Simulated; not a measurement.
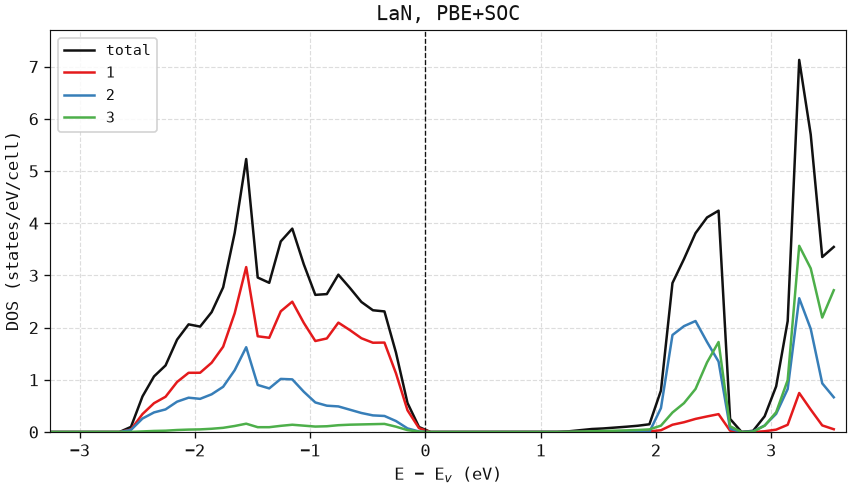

Density of states. Energies are counted from the top of the valence band. The partial curves are projected on Löwdin-orthogonalised atomic shells.

System: LaN, space group F-43m (No. 216), 2 atoms in the cell, zincblende type.

Method: DFT PBE, spin-orbit coupling, plane waves, PAW, 10×10×10 k mesh, 420 eV cutoff.

> Assign each number in the legend. The candidates: La 4f, La 5d, N 2p.

1 is N 2p; 2 is La 5d; 3 is La 4f.

> Is there a gap at the Fermi level, and how wide?

There is a gap; over the k points computed it is 1.09 eV.

The structure was built from a prototype or by substitution, so it need not be a known phase.

Cost: the PBE single point with spin-orbit coupling behind this (2 atoms in its input) took 17 s of wall time on 2 threads of Arm Neoverse N1, with a peak memory of 0.48 GiB. The host was shared, and the program was a development build.
